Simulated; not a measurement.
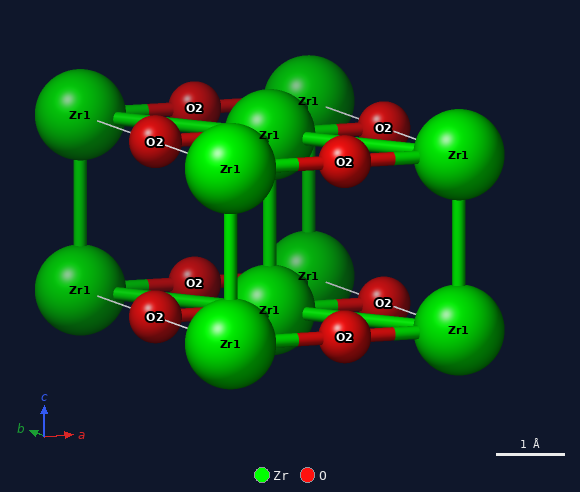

Starting structure of solid ZrO (a generated structure, set up in Cmmm). The picture is a ball-and-stick view of the conventional cell (2 times the calculation's cell), seen slightly off an axis. Lengths and directions refer to the drawn axes.

The run lets cell and atoms move.

These are results of Kohn-Sham DFT of a periodic cell, HSEsol, built-in PAW, not measurements.

Input
```yaml
crystal:
  lattice:
    - [1.82663986, -2.91884927, 0.0]
    - [1.82663986, 2.91884927, 0.0]
    - [0.0, 0.0, 2.61993837]
  atoms:
    - { symbol: Zr, position: [0.0, 0.0, 0.0] }
    - { symbol: O, position: [0.5, 0.5, 0.0] }
hamiltonian:
  xc:
    exchange: hjs_pbesol
    correlation: pbesol
    exx: { coeff: 0.25, omega: 0.207 }
  pseudopotentials: { kind: paw }
kpoints:
  mp_grid: { grid: [5, 5, 5] }
scf:
  occupations: { method: fermi_dirac, width: 0.05 }
output:
  forces: true
  stress: true
  eigenvalues: true
  write_density: true
  write_potential: true
  elf: true
  volumetric_format: npy
relax:
  f_tol: 0.01
  max_steps: 40
  cell: { stress_tol: 0.05 }
```

Where does the relaxation end?

Answer. After 15 accepted moves (18 points after the start) the energy has fallen by 1625 meV per atom. All forces vanish by symmetry, so only the cell relaxes. Pressure: 55.47 GPa at the start and 0.01 GPa at the end. The SCF was repeated 3 times at an unchanged geometry on a basis and grid sized afresh for the cell, which shifted the energy by 65.9 meV per atom at most. No atom moves by more than 0.005 Å relative to the cell. The volume changes by +6.3 %, with a 3.653 → 4.302 Å (+17.8 %), b 5.838 → 4.303 Å (−26.3 %), c 2.620 → 3.209 Å (+22.5 %). Near-neighbour distances that change, for instance: Zr1–O2 2.919 → 2.152 Å, Zr1–Zr1 2.620 → 3.209 Å, Zr1–Zr1 (another image) 3.443 → 3.042 Å, Zr1–O2 (another image) 1.827 → 2.151 Å. New near contacts form, among them: Zr1–O2 (2.92 → 2.15 Å). The space group (tolerance 0.01 Å) goes from Cmmm (No. 65) to P4/mmm (No. 123).

Step by step:

```
step  E − E(0), meV/atom  pressure, GPa  volume, Å³/atom                      note
   0                0.00          55.47           13.969                          
   1             -493.99          26.24           15.082                          
   2             -751.11          11.33           15.844                          
   3             -951.07           0.74           15.970                          
   4            -1142.62          -5.17           15.712                          
   5            -1315.09          -5.78           15.209                          
   6            -1480.38          -1.97           14.547                          
   7            -1537.50           7.24           13.908                          
   8            -1545.21           0.59           14.221                          
   9            -1546.14          -0.12           14.301                          
  10            -1546.23           0.02           14.294                          
  11            -1612.15           4.53           14.294  same geometry, new basis
  12            -1621.62           1.60           14.619                          
  13            -1622.76           0.08           14.819                          
  14            -1622.74           0.01           14.839                          
  15            -1622.75           0.00           14.839                          
  16            -1624.53           0.06           14.839  same geometry, new basis
  17            -1624.52           0.01           14.851                          
  18            -1624.55           0.01           14.851  same geometry, new basis
```

The end point in the same view:

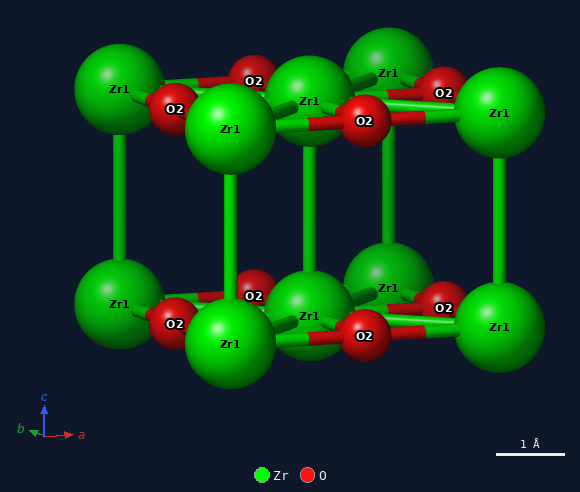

Limits of the set-up: the k-point mesh may be coarse for a cell with partly filled bands.

Time and hardware: the HSEsol cell relaxation behind this (2 atoms in its input) took 3.8 min of wall time on one NVIDIA H100 GPU, with 2 threads of AMD EPYC 7R13 (Zen 3). The host was shared, and the program was a development build.
